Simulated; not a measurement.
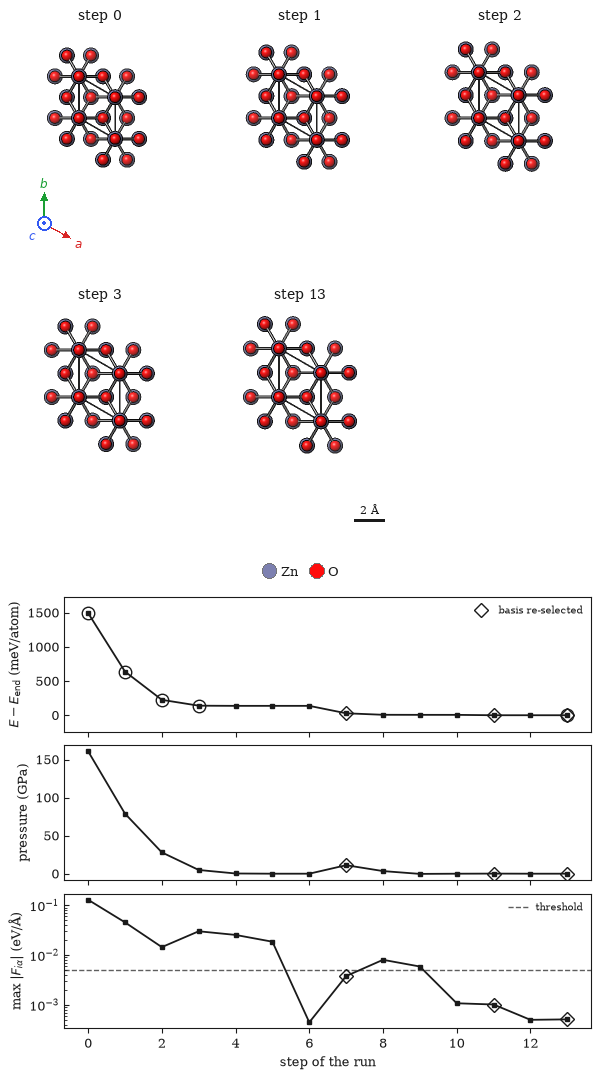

Frames of a relaxation of crystalline ZnO (built on the 4H polytype type), marked on the history of the run. The picture is a ball-and-stick view of the cell of the calculation, seen along the c axis.

Computed with an electronic-structure code, DFT, PBE, plane waves, PAW. Settings: plane-wave cutoff 420 eV; k-point mesh 12 × 12 × 4; occupations fermi dirac; smearing width 0.02 eV; no spin polarisation; cell and atoms relaxed; force threshold 0.005 eV/Å.

Question: What happens along the run?

Answer: After 10 accepted moves (13 points after the start) the energy has fallen by 1494 meV per atom. The largest force component goes from 0.13 to 0.00051 eV/Å. Pressure: 160.75 GPa at the start and 0.00 GPa at the end. The SCF was repeated 3 times at an unchanged geometry on a basis and grid sized afresh for the cell, which shifted the energy by 109 meV per atom at most. The largest moves relative to the cell, 0.006 Å, are those of Zn and O atoms. By element the largest moves are O 0.006 Å, Zn 0.006 Å. The volume changes by +57.5 %, with a = b 2.807 → 3.272 Å (+16.6 %), c 9.168 → 10.630 Å (+16.0 %). Near-neighbour distances that change, for instance: O–Zn 1.719 → 2.005 Å. The space group stays P6_3mc (No. 186). Energy changes below include the shifts from bases selected anew. From step 0 to 1: volume +15.2 %, energy −855 meV per atom. From step 1 to 2: volume +14.6 %, energy −413 meV per atom. From step 2 to 3: volume +8.7 %, energy −85.5 meV per atom. From step 3 to 13: volume +9.8 %, energy −140 meV per atom.

| step | E − E(0), meV/atom | largest force component, eV/Å | pressure, GPa | volume, Å³/atom | note |
| --- | --- | --- | --- | --- | --- |
| 0 | 0.00 | 0.1296 | 160.75 | 7.819 |  |
| 1 | -855.32 | 0.0456 | 78.87 | 9.011 |  |
| 2 | -1268.49 | 0.0145 | 27.99 | 10.324 |  |
| 3 | -1354.01 | 0.0302 | 4.90 | 11.221 |  |
| 4 | -1356.60 | 0.0255 | 0.28 | 11.432 |  |
| 5 | -1356.57 | 0.0186 | 0.00 | 11.445 |  |
| 6 | -1356.58 | 0.0004 | 0.00 | 11.445 |  |
| 7 | -1465.30 | 0.0038 | 11.16 | 11.445 | same geometry, new basis |
| 8 | -1487.16 | 0.0081 | 3.44 | 12.004 |  |
| 9 | -1488.05 | 0.0059 | -0.26 | 12.330 |  |
| 10 | -1488.25 | 0.0011 | -0.01 | 12.307 |  |
| 11 | -1493.78 | 0.0010 | 0.12 | 12.307 | same geometry, new basis |
| 12 | -1493.73 | 0.0005 | 0.00 | 12.318 |  |
| 13 | -1493.77 | 0.0005 | 0.00 | 12.318 | same geometry, new basis |

Timing: the PBE relaxation behind this (8 atoms in its input) took 62 s of wall time on 4 threads of Intel Xeon Platinum 8488C (Sapphire Rapids), with a peak memory of 0.58 GiB. Launch command: `dft run input.yaml --threads 4 --pin off --max-ram 7372MiB --backend cpu --events-out ev --progress --plain --runs-dir out`. The host was shared, and the program was a development build.
